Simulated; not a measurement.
## Density-of-states calculation, with input and output: Al$_{13}$Cu$_{8}$ (part 1 of 2)

- system: Al$_{13}$Cu$_{8}$ (P1, 21 atoms in the cell)
- method: DFT r2SCAN, scalar-relativistic, plane waves, PAW, no spin polarisation

The structure was built on a prototype by a generator; it need not be a known phase. It belongs to a series of runs on one base structure; here: 3 of 16 Al atoms taken out at random, relaxed. Figures and captions count atoms from 1; the log counts them from 0 in places.

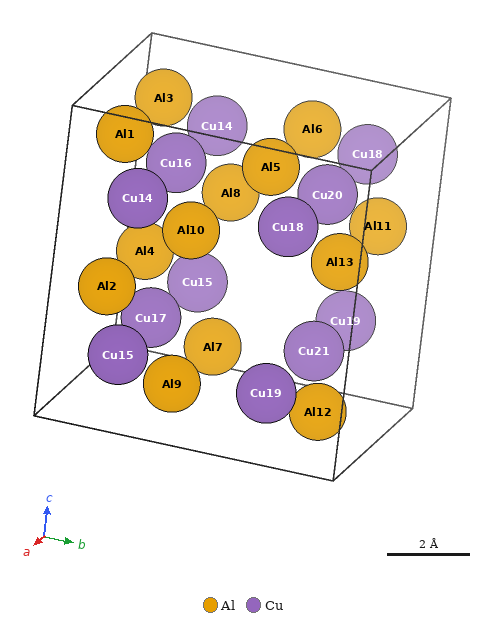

**Figure 1.** The input geometry (spheres-only view of the cell of the calculation, seen slightly off an axis; atoms are numbered from 1 in the order of the input). An atom can appear more than once, as a periodic image.

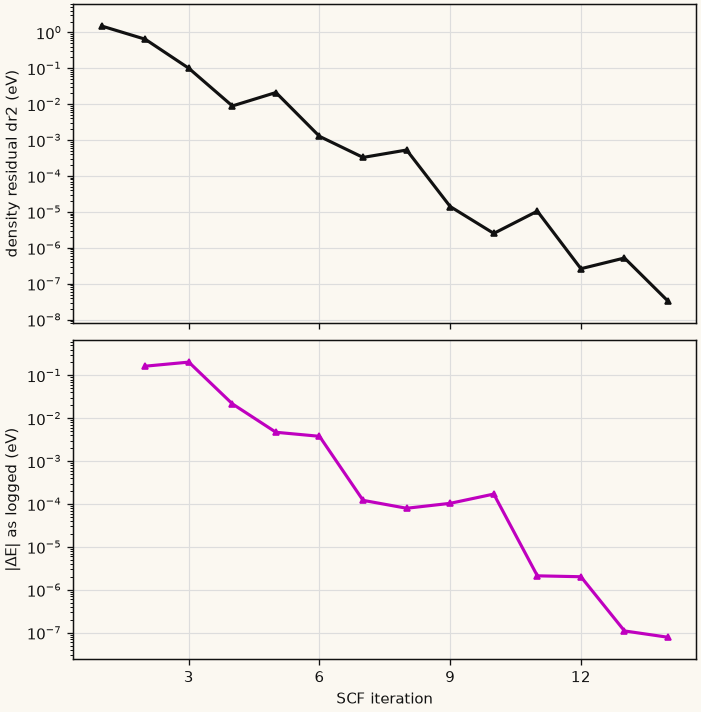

**Figure 2.** Convergence of the self-consistent field: density residual dr2 and size of the energy change against the SCF iteration. The residual falls unevenly and jumps up by a factor of two or more 2 times on the way down.

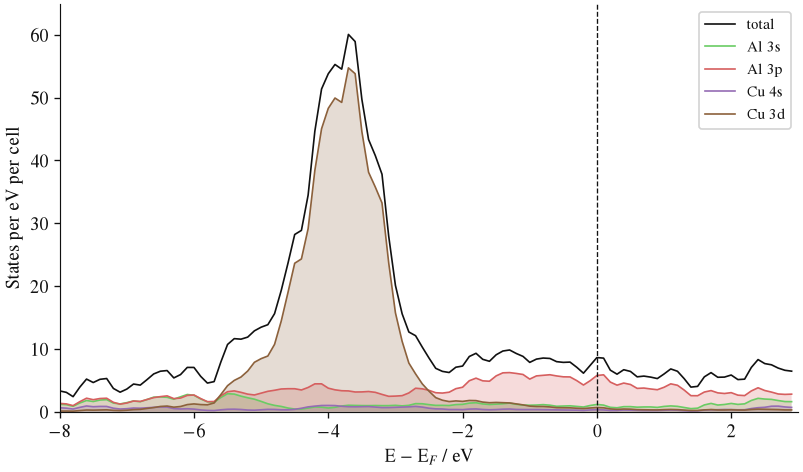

**Figure 3.** Density of states (projected on Löwdin-orthogonalised atomic shells), with energies from the Fermi level. There are states at the Fermi level: a metal at this level of theory.

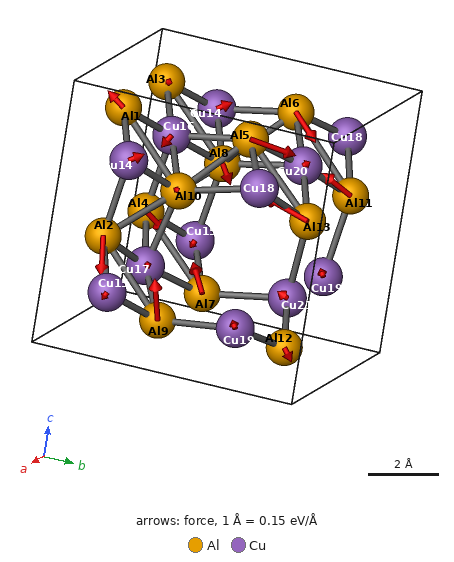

**Figure 4.** Forces on the atoms as red arrows (ball-and-stick view of the cell of the calculation, seen slightly off an axis; atoms are numbered from 1 in the order of the input); the smallest are left out. The largest act on Al13 (0.25 eV/Å); Al5 (0.23 eV/Å); Al9 (0.21 eV/Å); Al2 (0.20 eV/Å), among others. The geometry is not a stationary point of this energy.

The input and output of the run follow.

Input file:
```yaml
crystal:
  lattice:
    - [4.012701, -4.012832, 5.483292]
    - [-3.904371, -4.056877, -5.591042]
    - [4.063887, 3.904501, -5.596092]
  atoms:
    - { symbol: Al, position: [0.750739615, 0.1254148168, 0.8762367907] }
    - { symbol: Al, position: [0.7632491034, 0.1309189774, 0.3893626184] }
    - { symbol: Al, position: [0.2480711132, 0.1212459766, 0.8753053276] }
    - { symbol: Al, position: [0.2520328544, 0.123182679, 0.3823946309] }
    - { symbol: Al, position: [0.738505457, 0.611061094, 0.8692784172] }
    - { symbol: Al, position: [0.2463878745, 0.6179435367, 0.8767240067] }
    - { symbol: Al, position: [0.2617072159, 0.3842891896, 0.1309849044] }
    - { symbol: Al, position: [0.2515138488, 0.3785212676, 0.6240252348] }
    - { symbol: Al, position: [0.7415705592, 0.3766346396, 0.1221935063] }
    - { symbol: Al, position: [0.7480376313, 0.3790007257, 0.6181689298] }
    - { symbol: Al, position: [0.2402705493, 0.8690715846, 0.6156366062] }
    - { symbol: Al, position: [0.7499826824, 0.8647231384, 0.135926579] }
    - { symbol: Al, position: [0.7552028192, 0.8772456181, 0.6222717363] }
    - { symbol: Cu, position: [0.0029348225, 0.2508856286, 0.7542721799] }
    - { symbol: Cu, position: [0.9982351541, 0.2484596235, 0.2488662004] }
    - { symbol: Cu, position: [0.4967415814, 0.2455220723, 0.7492024127] }
    - { symbol: Cu, position: [0.4843309119, 0.2230008973, 0.2430031475] }
    - { symbol: Cu, position: [0.0101990669, 0.7535445662, 0.7692786768] }
    - { symbol: Cu, position: [0.0266650446, 0.7532744262, 0.2367555353] }
    - { symbol: Cu, position: [0.5041334839, 0.7527419381, 0.7551523463] }
    - { symbol: Cu, position: [0.4716991127, 0.7640613085, 0.2457058187] }
basis:
  ecutwfc: 500
kpoints:
  mp_grid: { grid: [4, 4, 5] }
hamiltonian:
  xc: r2scan
scf:
  occupations: { method: gaussian, width: 0.1 }
  n_extra_bands: 10
output:
  forces: true
  stress: true
  eigenvalues: true
  populations: true
  dos:
    method: { smearing: { sigma: 0.1, scheme: gaussian } }
    projected: true
    de: 0.02
```

Launch command:
```bash
dft run input.yaml --threads 4 --pin off --max-ram 9216MiB --backend cpu --events-out ev --progress --plain --runs-dir out
```

Log:
```
scf.n_extra_bands = 10 over 96 filled bands (N_el = 191.0): the run solves 106 bands
Engine: dft, x86_64-unknown-linux-gnu
Pseudopotentials: kind: paw
Pseudopotential: Al, paw, valence charge 3, recommended cutoff 500 eV (meta_gga), Al.paw
Pseudopotential: Cu, paw, valence charge 19, recommended cutoff 500 eV (meta_gga), Cu.paw
Functional definition: r2SCAN
  parameter k0 = 0.174
  parameter k1 = 0.065
  parameter a1 = 4.9479
  exchange = r2scan_x(k0 = k0, k1 = k1, a1 = a1)
  correlation = r2scan_c
Crystal: 21 atoms, lattice volume = 364.362 Å³
Basis set: ecut = 500 eV, 9259 PW (Γ), exchange–correlation on 240×240×240 points (64 copies of the dense FFT grid, shifted against one another)
Bands: 106, of which v1, the nominal top of the filled ones, is band 96 counted from 1 (95 counted from 0)
Symmetry: 1 space group operations
Space group: P1 (ITA 1), of the structure as read, at distance tolerance 7.1e-5 Å
k-points: 42 of 80 (time reversal used)
Non-local potential: Al, projectors of the file, l = 0: 2, l = 1: 2, l = 2: 1
Non-local potential: Cu, projectors of the file, l = 0: 3, l = 1: 2, l = 2: 3, l = 3: 1
PAW form: soft (Blöchl's): semilocal exchange-correlation on the pseudo side does not see the compensation charge
PAW frozen core: Al, regenerated for the run's functional (the file was generated under x = pbe(κ = 0.804, μ = 0.2195149727645171), c = pbe(β = 0.06672455060314922))
PAW frozen core: Cu, regenerated for the run's functional (the file was generated under x = pbe(κ = 0.804, μ = 0.2195149727645171), c = pbe(β = 0.06672455060314922))
PAW one-centre angular grid: Al, 302 points (default); XC on 160 Gauss nodes
PAW one-centre angular grid: Cu, 590 points (default); XC on 160 Gauss nodes
Initial density: superposition of atomic densities (neutral atoms: chi_scale 0, normalization atom), corrected by the library's trained network
Initial wavefunctions: pseudopotential atomic-orbital guess
Functional: x = r2scan, c = r2scan; τ floored in thin density (d = 2e-4 eV/Å³)
SCF iter   1: F=—  HF=-60074.335907 eV  |F-HF|=—  |Δ(HF+E_count)|=         —  Δρ=2.45e-2  dr2=1.50e0  dr2_τ=7.52e-2  ethr=1.77e-3  ⟨swp⟩=6.6  Hψ=18817  notcnv=0
preconditioner: auto → Kerker (q_TF=auto, 2.450 Å⁻¹)  [metal: Δε(μ)=0.014 eV  Ē_g=5.872 eV  σ=0.100 eV  W_gap=0.08  n_scr=86 (ndim 8)  ℏωp=21.9 eV  f_vac=0.002  D(μ)=8.50/eV (n_scr^D=58)]
SCF iter   2: F=—  HF=-60074.499743 eV  |F-HF|=—  |Δ(HF+E_count)|=   1.64e-1  Δρ=1.84e-2  dr2=6.43e-1  dr2_τ=8.47e-3  ethr=7.87e-4  ⟨swp⟩=2.0  Hψ=7989  notcnv=0  defer=135
SCF iter   3: F=—  HF=-60074.296004 eV  |F-HF|=—  |Δ(HF+E_count)|=   2.04e-1  Δρ=4.85e-3  dr2=1.00e-1  dr2_τ=3.12e-4  ethr=3.37e-4  ⟨swp⟩=2.0  Hψ=6964  notcnv=0  defer=135
SCF iter   4: F=—  HF=-60074.274310 eV  |F-HF|=—  |Δ(HF+E_count)|=   2.17e-2  Δρ=1.63e-3  dr2=8.92e-3  dr2_τ=6.85e-5  ethr=5.24e-5  ⟨swp⟩=2.8  Hψ=7986  notcnv=0  defer=129
SCF iter   5: F=—  HF=-60074.279033 eV  |F-HF|=—  |Δ(HF+E_count)|=   4.72e-3  Δρ=3.02e-3  dr2=2.11e-2  dr2_τ=1.09e-4  ethr=4.67e-6  ⟨swp⟩=2.0  Hψ=8321  notcnv=0  defer=129
SCF iter   6: F=—  HF=-60074.275231 eV  |F-HF|=—  |Δ(HF+E_count)|=   3.80e-3  Δρ=4.62e-4  dr2=1.27e-3  dr2_τ=9.42e-6  ethr=4.67e-6  ⟨swp⟩=2.0  Hψ=7978  notcnv=0  defer=129
SCF iter   7: F=—  HF=-60074.275109 eV  |F-HF|=—  |Δ(HF+E_count)|=   1.22e-4  Δρ=3.22e-4  dr2=3.29e-4  dr2_τ=8.98e-7  ethr=6.67e-7  ⟨swp⟩=2.0  Hψ=5679  notcnv=0  defer=129
SCF iter   8: F=—  HF=-60074.275189 eV  |F-HF|=—  |Δ(HF+E_count)|=   7.98e-5  Δρ=4.66e-4  dr2=5.29e-4  dr2_τ=2.51e-6  ethr=1.72e-7  ⟨swp⟩=2.0  Hψ=8339  notcnv=0  defer=129
SCF iter   9: F=—  HF=-60074.275085 eV  |F-HF|=—  |Δ(HF+E_count)|=   1.04e-4  Δρ=4.19e-5  dr2=1.41e-5  dr2_τ=5.65e-8  ethr=1.72e-7  ⟨swp⟩=2.0  Hψ=7419  notcnv=0  defer=129
SCF iter  10: F=—  HF=-60074.274914 eV  |F-HF|=—  |Δ(HF+E_count)|=   1.71e-4  Δρ=2.52e-5  dr2=2.52e-6  dr2_τ=1.32e-8  ethr=7.40e-9  ⟨swp⟩=2.0  Hψ=6928  notcnv=0  defer=129
SCF iter  11: F=—  HF=-60074.274916 eV  |F-HF|=—  |Δ(HF+E_count)|=   2.12e-6  Δρ=6.54e-5  dr2=1.05e-5  dr2_τ=4.99e-8  ethr=1.32e-9  ⟨swp⟩=2.0  Hψ=8266  notcnv=0  defer=129  recentre
SCF iter  12: F=—  HF=-60074.274914 eV  |F-HF|=—  |Δ(HF+E_count)|=   2.02e-6  Δρ=8.12e-6  dr2=2.62e-7  dr2_τ=1.85e-9  ethr=1.32e-9  ⟨swp⟩=2.0  Hψ=8217  notcnv=0  defer=129
SCF iter  13: F=—  HF=-60074.274914 eV  |F-HF|=—  |Δ(HF+E_count)|=   1.10e-7  Δρ=1.49e-5  dr2=5.21e-7  dr2_τ=2.66e-9  ethr=5.24e-11  ⟨swp⟩=10.0  Hψ=19327  notcnv=0
SCF iter  14: F=-60074.274914 eV  HF=-60074.274914 eV  |F-HF|=1.03e-8  |Δ(HF+E_count)|=   7.83e-8  Δρ=2.69e-6  dr2=3.27e-8  dr2_τ=1.38e-10  ethr=5.24e-11  ⟨swp⟩=2.6  Hψ=15671  notcnv=0
SCF 1 converged in 14 iterations: F = -60074.274914 eV  dr2 = 3.27e-8
  greatest PAW one-centre occupation: 1.000 electrons in one spin orbital (limit 2), on the Cu atom at site 20 (counted from 0), in its partial waves of l = 0
SCF converged after 14 iterations
Free energy (F): -60074.274914 eV
Harris-Foulkes:  -60074.274914 eV  (|F-HF|=1.03e-8)
Internal energy: -60074.231702 eV  (E = F + TS)
E sigma→0 (E₀):  -60074.253308 eV
Entropy (-TS):   -0.043212 eV (-2.058 meV/atom)
Fermi energy:    8.095994 eV
--- Per-component energies (eV) ---
  E_band       = -4343.039522
  E_kinetic    = 2694.687963
  E_local      = -47556.089335  (includes V_loc(G=0)·N_el)
  E_nonlocal   = 3241.232287
  E_hartree    = 21247.691514
  E_xc         = -1147.818285
  E_vxc        = -1408.001045  (∫ρ·V_xc dr)
  E_paw        = -19537.058544  (= ΣΔE_a)
  E_vpaw       = -3902.554020  (= ΣTr[D̂ρ^β])
  E_aug_tail   = 0.001159  (compensation charges beyond the density's cutoff)
  E_vtau       = 92.309007  (kinetic-family band-sum trace: ∫τ·v_τ [+ j·A + Jᵃ·Aᵃ] dr)
  E_ewald      = -19013.688192
  E_core_change = -3.190268  (= ΣΔE_core)
  E_smearing   = -0.043212  (= −TS)
  E_closure    = 0.000000  (closes the sum)
  Σ components = -60074.274914   (vs F -60074.274914, Δ=0.00e0)
```

Timing: the r2SCAN single point behind this (21 atoms in its input) took 2.4 min of wall time on 4 threads of AMD EPYC 7R43 (Zen 3), with a peak memory of 2.9 GiB. The host was shared, so the time is rough. The program was a development build.
